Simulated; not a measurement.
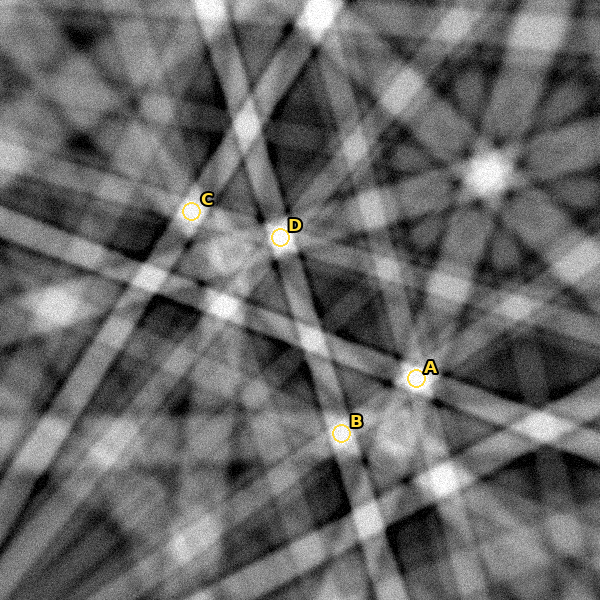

Simulated Kikuchi (electron backscatter) pattern at 10 kV: kinematic bands of width 2θ(Bragg) in gnomonic projection, seen from the camera side; the frame spans ±37° from its centre. Crystal: Ga, space group P6_3/mmc (No. 194), a = 2.93 Å, c = 9.53 Å (hexagonal axes). Structure: coordinates from a relaxation with DFT, PBEsol, plane waves (420 eV) with PAW, scalar-relativistic; the starting structure was generated, so it need not be a known form of this composition.

Pole A is [121] and pole B is [231].

**Index the poles C and D.**

C is [311], 38.6° from A and 36.8° from B. D is [211], 27.2° from A and 28.5° from B.

**Which band joins B and D, and how wide is it?**

It comes from the planes common to both zones. The strongest order is 1 0 -2 with d = 2.242 Å, so the band is 2θ = 3.1° wide (λ = 0.1220 Å).

Time and hardware: the PBEsol relaxation behind this (4 atoms in its input) took 22 s on 2 threads (processor not recorded). The program was a development build.
